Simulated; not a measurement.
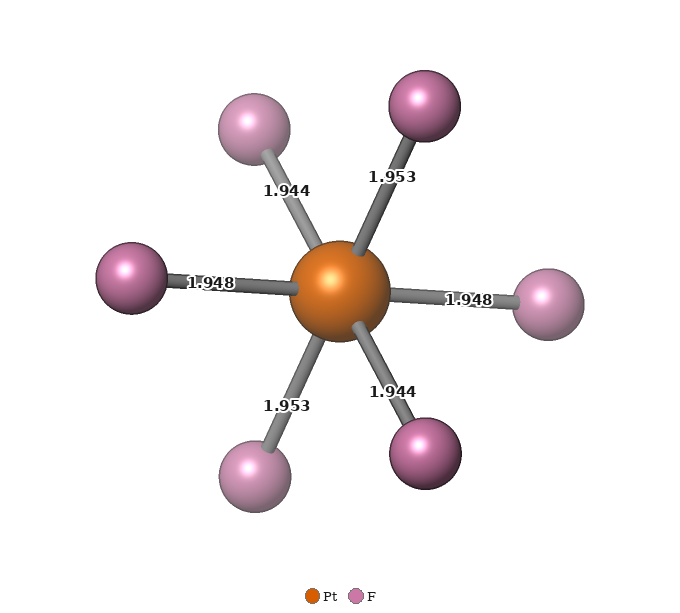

The surroundings of site Pt1 (at 0.995, 0.996, 0.999) in NiPtF6, with bond lengths in Å.

Origin of the cell: coordinates from a relaxation (final pressure about 9.7 GPa) with the program, DFT, PAW plane waves, pbe+U; the starting structure was generated, so it need not be a known form of this composition.

```
CELL_PARAMETERS angstrom
4.56602 0.00000 0.00000
-2.25948 4.28644 0.00000
-2.11810 -1.41078 4.52412
ATOMIC_POSITIONS crystal
Ni 0.99482 0.49596 0.49930
F 0.80916 0.57091 0.75784
F 0.16114 0.23602 0.74528
F 0.49228 0.91560 0.74796
F 0.18088 0.42116 0.24086
F 0.82900 0.75640 0.25345
F 0.49774 0.07644 0.25009
Pt 0.99497 0.99608 0.99927
```

Bond valence s = exp((R0 − d)/b), R0 fitted to published crystal structures with b = 0.37 Å; R0 in Å: Pt4+–F 1.744.

Question: Calculate the bond-valence sum of Pt1 from the bonds drawn.

Answer: 2 × 0.582 + 2 × 0.576 + 2 × 0.568 = 3.45 v.u., against a formal valence of 4: underbonded (bonds long for this ion) by 0.55.

Further R0 (Å): Ni2+–F 1.592.

Question: And over the whole structure?

Answer:
| site | x, y, z | formal valence | bond-valence sum | difference |
| --- | --- | --- | --- | --- |
| Ni1 | 0.995, 0.496, 0.499 | +2 | 2.14 | 0.14 |
| F1 | 0.809, 0.571, 0.758 | −1 | 0.99 | -0.01 |
| F2 | 0.161, 0.236, 0.745 | −1 | 0.92 | -0.08 |
| F3 | 0.492, 0.916, 0.748 | −1 | 0.95 | -0.05 |
| F4 | 0.181, 0.421, 0.241 | −1 | 0.99 | -0.01 |
| F5 | 0.829, 0.756, 0.253 | −1 | 0.92 | -0.08 |
| F6 | 0.498, 0.076, 0.250 | −1 | 0.95 | -0.05 |
| Pt1 | 0.995, 0.996, 0.999 | +4 | 3.58 | -0.42 |

These sums include all anions within 5 Å. The global instability index (root mean square of the differences over all atoms) is 0.16 v.u.: moderate strain, common in real structures. Cells relaxed with PBE tend to have slightly long bonds, which would lower such sums; a cell held at other lengths needn't follow.

Timing: the run behind this (8 atoms in its input) took 3.3 min on 2 threads (processor not recorded). Command: `dft run input.yaml --threads 2 --pin off --max-ram 4096MiB --backend cpu --events-out ev --progress --plain --runs-dir out`. The program was a development build.
